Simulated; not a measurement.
## Electronic structure of LiTaO2 in real space

```yaml
crystal:
  lattice:
    - [1.43609, 0.82913, 5.42428]
    - [-1.43609, 0.82913, 5.42428]
    - [0.00000, -3.31650, 10.84855]
  atoms:
    - { symbol: Li, position: [0.00000, 0.00000, 0.00000] }
    - { symbol: Ta, position: [0.50000, 0.50000, 0.25000] }
    - { symbol: O, position: [0.25336, 0.25336, 0.12668] }
    - { symbol: O, position: [0.74664, 0.74664, 0.37332] }
    - { symbol: Li, position: [0.00000, 0.00000, 0.50000] }
    - { symbol: Ta, position: [0.50000, 0.50000, 0.75000] }
    - { symbol: O, position: [0.25336, 0.25336, 0.62668] }
    - { symbol: O, position: [0.74664, 0.74664, 0.87332] }
```

Space group R-3m (the run itself found C2/m); started from the layered alpha-NaFeO2 prototype, which need not be the ambient phase; the program warned that a starting moment wasn't kept; spin-polarised, but the moments vanished.

These are results of DFT PBE, scalar-relativistic, plane waves, PAW, not measurements.

Core electrons are frozen (PAW), and the valence fields are smoothed inside the atomic spheres.

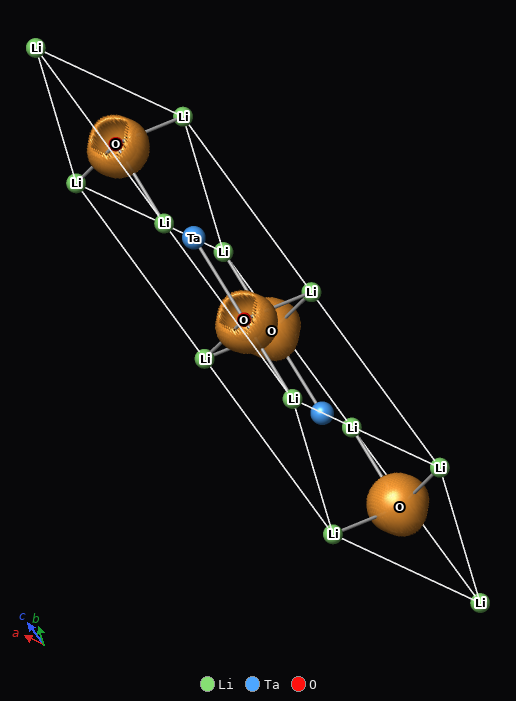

Figure 1. Isosurface of the electron localisation function at 0.8 (orange), seen at an oblique angle. Core shells and regions of very low density are left out. Sticks mark near contacts.

Describe the localisation domains.

The surface consists of four regions wrapped around O (the valence shell of each), counted in one cell of 8 atoms. Any copies at cell faces, edges or corners count once. Along the contacts the grid gives the following. Li–O (2.11 Å): the ELF peaks at about 0.85 in the valence shell of O, 0.6 Å from its nucleus, and is about 0.45 at the midpoint. Ta–O (2.18 Å): the ELF peaks at about 0.80 in the valence shell of O, 0.6 Å from its nucleus, and is about 0.15 at the midpoint; no localised pair shows between them.

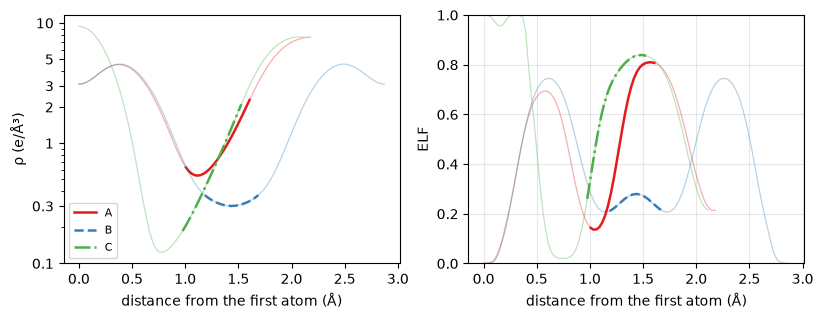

Figure 2. Valence electron density and electron localisation function along straight lines between neighbouring atoms. Thin, pale parts lie inside the atomic spheres.

Which curve belongs to which contact (Li–O, Ta–O and Ta–Ta)? The first atom named is at distance zero.

Curve A: Ta–O (2.18 Å): ρ at the midpoint is about 0.54 e/Å³; the ELF peaks at about 0.80 in the valence shell of O, 0.6 Å from its nucleus, and is about 0.15 at the midpoint (no shared electron pair shows on this line). Curve B: Ta–Ta (2.87 Å): ρ at the midpoint is about 0.3 e/Å³; the ELF is about 0.30 at the midpoint (no shared electron pair shows on this line). Curve C: Li–O (2.11 Å): ρ is about 0.25 e/Å³ halfway; the ELF peaks at about 0.85 in the valence shell of O, 0.6 Å from its nucleus, and is about 0.45 at the midpoint.

Metal or insulator at this level of theory?

It has no gap at the Fermi level in this calculation; for some compounds with open d or f shells that is a failure of the functional, or of the magnetic order tried, and not a property.

Cost: a run of the PBE single point behind this (8 atoms in its input) took 4.2 min on one thread of Intel Xeon at 2.7 GHz, with a peak memory of 2.1 GiB. The command was `dft run input.yaml --threads 1 --pin off --max-ram 2560MiB --backend cpu --events-out ev --progress --plain --runs-dir out`. The host was shared, so the time is rough. The program was a development build.
